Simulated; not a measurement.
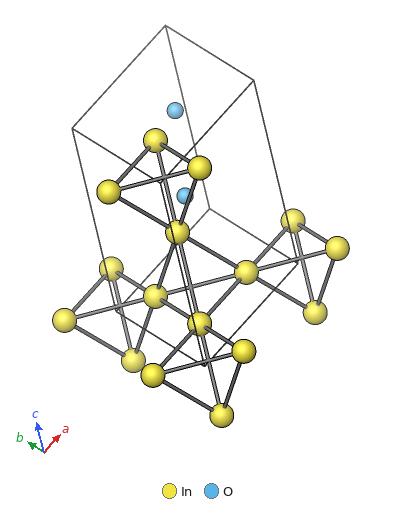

The image is a ball-and-stick drawing of a crystal, viewed slightly off an axis. One simulation cell is outlined, and atoms on its boundary appear in each equivalent place. Bonded atoms from the next cells complete the picture.

```
CELL_PARAMETERS angstrom
0.00000 4.17096 4.17096
4.17096 0.00000 4.17096
4.17096 4.17096 0.00000
ATOMIC_POSITIONS crystal
In 0.12500 0.12500 0.12500
In 0.62500 0.12500 0.12500
In 0.12500 0.12500 0.62500
In 0.12500 0.62500 0.12500
O 0.50000 0.50000 0.50000
O 0.75000 0.75000 0.75000
```

The calculation used an electronic-structure code, DFT PBE, scalar-relativistic, plane waves, PAW, with a kinetic-energy cutoff of 420 eV, 8×8×8 k-mesh, Gaussian smearing of 0.1 eV, collinear spins. The state is ferromagnetic.

Q: What does a Bader analysis give?

A: In +0.41 e; O -0.81 e.

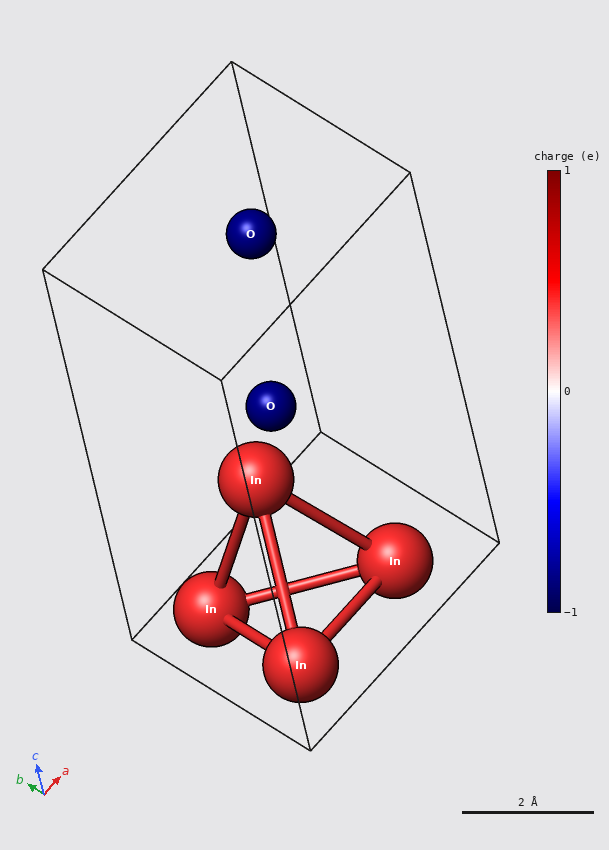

The atoms coloured by those charges.

Provenance: a structure type filled with these elements by a generator (whether the compound takes this form wasn't checked). Earlier steps of the study may have refined or changed the cell and positions. It went into a calculation with the program.

Run time: the run behind this (6 atoms in its input, 2 SCF iterations) took 96 s of wall time on one thread of Arm Neoverse V2, with a peak memory of 0.73 GiB. Launch command: `dft run input.yaml --threads 1 --pin off --max-ram 2048MiB --backend cpu --events-out ev --progress --plain --runs-dir out`. The host was shared with other jobs. The program was a development build.
